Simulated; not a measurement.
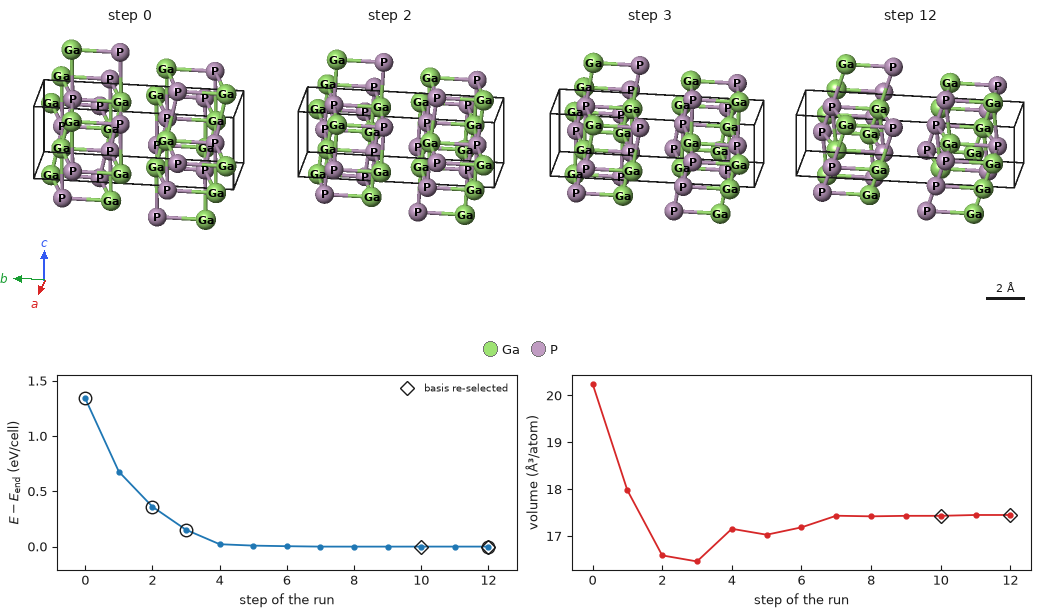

Frames of a relaxation of crystalline GaP (built on the TlCl-63 type type), marked on the history of the run. The picture is a ball-and-stick view of the conventional cell (2 times the calculation's cell), seen from a free direction. Lengths and directions refer to the drawn axes.

Theory: DFT, PBEsol, plane waves, PAW. (plane-wave cutoff 420 eV; k-point mesh 6 × 6 × 6; occupations fermi dirac; smearing width 0.03 eV; no spin polarisation; cell and atoms relaxed; force threshold 0.01 eV/Å; at most 120 steps)

Q: Describe the path.

A: The largest moves relative to the cell, 0.58 Å, are those of Ga atoms. Largest moves by element: Ga 0.58 Å, P 0.27 Å. Cell: a 3.715 → 3.482 Å (−6.3 %), b 10.630 → 11.595 Å (+9.1 %), c 4.103 → 3.458 Å (−15.7 %). Volume −13.8 %. Near-neighbour distances that change, for instance: Ga–P 2.786 → 2.504 Å, Ga–P 2.587 → 2.518 Å. Bond angles that change, for instance: Ga–P–Ga 96.6° → 78.5°, P–Ga–P 83.4° → 101.5°, P–Ga–P 166.7° → 157.0°. The space group stays Cmcm (No. 63). Over 10 accepted moves (12 points after the start) the energy falls by 1.340 eV per cell of the calculation. Largest force component: 0.6 eV/Å at the start, 0.0044 eV/Å at the end. The pressure goes from −11.71 to 0.02 GPa. At 2 points the geometry stayed and the basis and grid were re-selected for the new cell (energy shift of 0.3 meV per cell of the calculation at most each time). Cost: 27 s on 2 threads of AMD EPYC 7R13 Processor (Zen 3), with other jobs on the host, peak memory 0.58 GiB. Energy changes below include the shifts from bases selected anew. From step 0 to 2: Ga atoms move most (0.13 Å), volume −18.1 %, energy −0.980 eV per cell of the calculation. From step 2 to 3: Ga atoms move most (0.19 Å), volume −0.8 %, energy −0.209 eV per cell of the calculation. From step 3 to 12: Ga atoms move most (0.23 Å), volume +6.0 %, energy −0.152 eV per cell of the calculation.

```tsv
step	E − E(0), meV/atom	largest force component, eV/Å	pressure, GPa	volume, Å³/atom	note
0	0.00	0.6003	-11.71	20.253	
1	-165.58	0.4504	-6.46	17.978	
2	-244.90	0.3124	0.55	16.589	
3	-297.08	0.4138	4.09	16.460	
4	-329.70	0.1126	-0.68	17.156	
5	-332.87	0.0920	1.14	17.030	
6	-334.18	0.0582	0.86	17.187	
7	-335.12	0.0224	-0.09	17.435	
8	-335.15	0.0021	0.03	17.422	
9	-335.15	0.0007	-0.01	17.433	
10	-335.08	0.0006	0.02	17.433	same geometry, new basis
11	-335.08	0.0044	0.02	17.451	
12	-335.09	0.0044	0.02	17.451	same geometry, new basis
```
